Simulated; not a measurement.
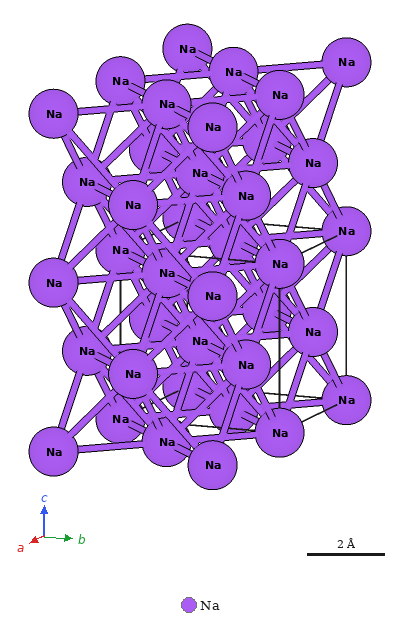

**Figure 1.** The structure as given in the input (ball-and-stick view of the cell 4 times as large as that of the calculation, set on its symmetry axes, repeated 2 × 1 × 2, seen slightly off an axis). An atom can appear more than once, as a periodic image.

**Run report: Na, geometry relaxation**

Na (Fm-3m, 1 atom in the cell), computed with DFT, PBE, all-electron LAPW, scalar-relativistic, no spin polarisation.

It belongs to a series of runs on one base structure; here: fcc relaxed under pressure, LAPW.

**The program's output**
```
The last accepted step is kept in [file] (removed where the run ends without a failure and the disk answers)
LAPW: plane waves up to 6.085 Å⁻¹, error target 5.0e-4 eV per atom; small_component_spin mean_spin; Na in spheres of 1.542 Å, 9 of its electrons in bands, Dirac shells [] (how accurate: hamiltonian.pseudopotentials.lapw.basis_error, Limitations)
Engine: dft, aarch64-unknown-linux-gnu
Pseudopotentials: kind: all_electron
Pseudopotential: Na, LAPW, valence charge 9, lapw/all_electron/scalar/gaussian/Na, Koelling and Harmon's equation, gaussian nucleus
Functional definition: PBE
  parameter kappa = 0.804
  parameter beta = 0.06672455060314922
  exchange = pbe_x(kappa = kappa, mu = beta*pi^2/3)
  correlation = pbe_c(beta = beta)
Crystal: 1 atoms, lattice volume = 22.714 Å³
Basis set: ecut = 141.0936235303542 eV, 65 PW (Γ), exchange–correlation at level 2
Bands: 9, of which v1, the nominal top of the filled ones, is band 5 counted from 1 (4 counted from 0)
Symmetry: 48 space group operations
Space group: Fm-3m (ITA 225), of the structure as read, at distance tolerance 2.8e-5 Å
k-points: 120 of 3375
Non-local potential: Na, projectors of the file, none
Initial density: superposition of atomic densities (chi_scale 0.1, normalization cell)
Initial wavefunctions: plane waves of lowest kinetic energy (no species holds an atomic orbital)
Functional: x = pbe(κ = 0.804, μ = 0.2195149727645171), c = pbe(β = 0.06672455060314922)
iter 1 solved again at ethr=4.03e-5 eV; its pass at ethr=1.00e-1 eV (dr2=3.63e-3 eV) is discarded
SCF iter   1: F=—  HF=-4419.794984 eV  |F-HF|=—  |Δ(HF+E_count)|=         —  Δρ=3.96e-3  dr2=3.62e-3  ethr=4.03e-5  ⟨swp⟩=3.9  Hψ=8384  notcnv=0
preconditioner: auto → none  [metal: Δε(μ)=0.083 eV  Ē_g=10.487 eV  σ=0.080 eV  W_gap=0.25  n_scr=0 (ndim 8)  ℏωp=7.8 eV  f_vac=0.000  D(μ)=0.42/eV (n_scr^D=0)]
SCF iter   2: F=—  HF=-4419.791728 eV  |F-HF|=—  |Δ(HF+E_count)|=   3.26e-3  Δρ=1.93e-3  dr2=8.58e-4  ethr=4.02e-5  ⟨swp⟩=2.0  Hψ=2722  notcnv=0
iter 3 solved again at ethr=2.59e-7 eV; its pass at ethr=9.53e-6 eV (dr2=2.33e-5 eV) is discarded
SCF iter   3: F=—  HF=-4419.791564 eV  |F-HF|=—  |Δ(HF+E_count)|=   1.63e-4  Δρ=3.23e-4  dr2=2.33e-5  ethr=2.59e-7  ⟨swp⟩=2.0  Hψ=4844  notcnv=0
SCF iter   4: F=—  HF=-4419.791517 eV  |F-HF|=—  |Δ(HF+E_count)|=   4.69e-5  Δρ=1.99e-5  dr2=6.73e-8  ethr=2.59e-7  ⟨swp⟩=2.0  Hψ=2722  notcnv=0
SCF iter   5: F=-4419.791518 eV  HF=-4419.791518 eV  |F-HF|=2.91e-9  |Δ(HF+E_count)|=   4.77e-7  Δρ=1.26e-6  dr2=2.71e-10  ethr=7.48e-10  ⟨swp⟩=2.7  Hψ=2804  notcnv=0
SCF 1 converged in 5 iterations: F = -4419.791518 eV  dr2 = 2.71e-10
relax step   1: F+E_penalty+E_count = -4419.79151798 eV  Δ(F+E_penalty+E_count) = +0.000e0 eV  max|allowed force component| = 0.000e0 eV/Å  Δτ_max = 0.0000 Å  P = +9.423 GPa  Ω = 22.714 Å³  (5 SCF iters, accepted)
Initial density: handed on by an earlier stage of this run
Initial wavefunctions: those handed on with the density
iter 1 solved again at ethr=3.01e-12 eV; its pass at ethr=1.00e-1 eV (dr2=2.71e-10 eV) is discarded
SCF iter   1: F=—  HF=-4419.791518 eV  |F-HF|=—  |Δ(HF+E_count)|=         —  Δρ=1.25e-6  dr2=2.71e-10  ethr=3.01e-12  ⟨swp⟩=5.8  Hψ=7187  notcnv=0
preconditioner: auto → none  [metal: Δε(μ)=0.083 eV  Ē_g=10.489 eV  σ=0.080 eV  W_gap=0.25  n_scr=0 (ndim 8)  ℏωp=7.8 eV  f_vac=0.000  D(μ)=0.42/eV (n_scr^D=0)]
SCF iter   2: F=-4419.791518 eV  HF=-4419.791518 eV  |F-HF|=9.11e-10  |Δ(HF+E_count)|=   5.93e-9  Δρ=6.71e-7  dr2=7.72e-11  ethr=3.01e-12  ⟨swp⟩=2.7  Hψ=2804  notcnv=0
SCF 2 converged in 2 iterations: F = -4419.791518 eV  dr2 = 7.72e-11
relax step   2: F+E_penalty+E_count = -4419.79151798 eV  Δ(F+E_penalty+E_count) = -8.322e-10 eV  max|allowed force component| = 0.000e0 eV/Å  Δτ_max = 0.0000 Å  P = +9.423 GPa  Ω = 22.714 Å³  stress off target by 2.27e-2 GPa  SCF on the basis re-selected at this cell (its energy is not comparable with the rows above)  (2 SCF iters)
basis re-selected at this cell: Δ(F+E_penalty+E_count) = -8.322e-10 eV, ΔP = -0.000 GPa vs the last step (what re-selecting the basis moved, after the strain that the cell walked since its last selection, with what the two solves' SCF thresholds leave and, on support functions, any second-order correction that the steps lacked; it is no measure of the basis error at this ecutwfc). This SCF's stress stands 2.27e-2 GPa from its target on what of the cell is left free (relax.cell.stress_tol is 3.00e-2 GPa) and its largest allowed force component is 0.00e0 eV/Å (relax.f_tol is 5.00e-3 eV/Å): within both
SCF converged after 2 iterations
Free energy (F): -4419.791518 eV
Harris-Foulkes:  -4419.791518 eV  (|F-HF|=9.11e-10)
Internal energy: -4419.782852 eV  (E = F + TS)
E sigma→0 (E₀):  -4419.787185 eV
Entropy (-TS):   -0.008666 eV (-8.666 meV/atom)
Fermi energy:    4.273362 eV
--- Per-component energies (eV) ---
  E_band       = -218.072926
  E_kinetic    = 4426.615974
  E_xc         = -391.730213
  E_electrostatic = -8454.668613  (all electrons and nuclei)
  E_smearing   = -0.008666  (= −TS)
  E_closure    = 0.000000  (closes the sum)
  E_atoms      = -4418.770368  (free atoms, spherical and without spin; not in F)
  Σ components = -4419.791518   (vs F -4419.791518, Δ=0.00e0)
  Basis errors (estimates in eV, not in F): energy 1.2e-4 per atom: plane waves 1.2e-4 (6.4e-5 summed), levels above the bands 1.1e-77, relativity 9.6e-10, radial functions 4.5e-7, core shells 2.0e-16; eigenvalues (radial functions only) 2.8e-5; not estimated: angular momenta, meshes, grids; target (lapw.basis_error) 5.0e-4; muffin-tin radii Na 1.542 Å
--- Forces (eV/Å), atoms counted from 1 ---
  atom   1  Na    -0.00000000    -0.00000000     0.00000000
  max |Σ_I F_I| component: 1.03e-32 eV/Å
--- Stress (GPa, compression-positive) ---
        9.422671      -0.000000       0.000000
       -0.000000       9.422671      -0.000000
        0.000000      -0.000000       9.422671
  P = ⅓ Tr σ = 9.4227 GPa (94.227 kbar)
--- Band table (eV; the first three rows and the last of 120) ---
  k-point 0: bands = ["-48.6426", "-20.4884", "-20.4884", "-20.4884", "-0.2073", "18.6359", "18.6359", "18.6359", "20.2222"]
  k-point 1: bands = ["-48.6418", "-20.4964", "-20.4894", "-20.4894", "-0.1020", "17.1971", "18.5369", "18.5369", "20.8018"]
  k-point 2: bands = ["-48.6397", "-20.5190", "-20.4921", "-20.4921", "0.2116", "15.1272", "18.2979", "18.2979", "20.4009"]
  k-point 119: bands = ["-48.6196", "-20.6074", "-20.5992", "-20.5504", "7.5464", "8.0527", "8.6968", "11.8437", "20.7443"]
--- Relaxed structure (1 steps of the walk, 1 accepted, 1 SCFs on fresh bases) ---
  F+E_penalty+E_count = -4419.79151798 eV   max|allowed force component| = 0.000e0 eV/Å   (the final SCF, on the basis selected at the relaxed cell)
  cell:  # Å, volume = 22.7135 Å³
    - [0.0, 2.2477676706, 2.2477676706]
    - [2.2477676706, 0.0, 2.2477676706]
    - [2.2477676706, 2.2477676706, 0.0]
  atoms:
    - { symbol: Na, position: [0.0, 0.0, 0.0] }
```

**Trajectory as extended XYZ (Å, eV, eV/Å), 2 frames, from step=1 to step=2**
```
1
Lattice="0.0000 2.2478 2.2478 2.2478 0.0000 2.2478 2.2478 2.2478 0.0000" Properties=species:S:1:pos:R:3:forces:R:3 step=1 energy=-4419.79152 pressure_GPa=9.42
Na    0.0000    0.0000    0.0000    0.0000   0.0000   0.0000
1
Lattice="0.0000 2.2478 2.2478 2.2478 0.0000 2.2478 2.2478 2.2478 0.0000" Properties=species:S:1:pos:R:3:forces:R:3 step=2 energy=-4419.79152 pressure_GPa=9.42
Na    0.0000    0.0000    0.0000    0.0000   0.0000   0.0000
```

The run was set up as follows.

**The input**
```yaml
crystal:
  lattice:
    - [0.0, 2.2477676706, 2.2477676706]
    - [2.2477676706, 0.0, 2.2477676706]
    - [2.2477676706, 2.2477676706, 0.0]
  atoms:
    - { symbol: Na, position: [0.0, 0.0, 0.0] }
kpoints:
  mp_grid: { grid: [15, 15, 15] }
scf:
  occupations: { method: fermi_dirac, width: 0.08 }
hamiltonian:
  xc: pbe
  pseudopotentials: { kind: all_electron, lapw: { basis_error: 0.0005 } }
output:
  forces: true
  stress: true
  eigenvalues: true
relax:
  f_tol: 0.005
  max_steps: 12
  cell: { p_target: 9.4, stress_tol: 0.03 }
```

Launched with:
```bash
dft run input.yaml --threads 1 --pin off --max-ram 3584MiB --backend cpu --events-out ev --progress --plain --runs-dir out
```

**Summary**

```json
{"quantity": "outcome", "value": "converged"}
{"quantity": "space group (tolerance 0.01 Å)", "value": "Fm-3m (225)"}
{"quantity": "electrons in bands", "value": "9"}
{"quantity": "free energy", "value": "−4419.7915 eV"}
{"quantity": "Fermi energy", "value": "4.273 eV"}
{"quantity": "pressure", "value": "9.42 GPa"}
{"quantity": "final volume", "value": "22.71 Å³"}
{"quantity": "largest force (length of the vector) at the end", "value": "under 0.001 eV/Å"}
{"quantity": "final cell", "value": "a = 3.179 Å, b = 3.179 Å, c = 3.179 Å, α = 60.00°, β = 60.00°, γ = 60.00°"}
{"quantity": "hardware", "value": "1 thread of Arm Neoverse V2, 112 GiB of memory available, shared host"}
{"quantity": "wall time", "value": "4.8 s"}
{"quantity": "peak memory", "value": "0.22 GiB"}
```

**Notes**

The cell was relaxed to the target pressure of the input; what is minimised is then the enthalpy E + pV.
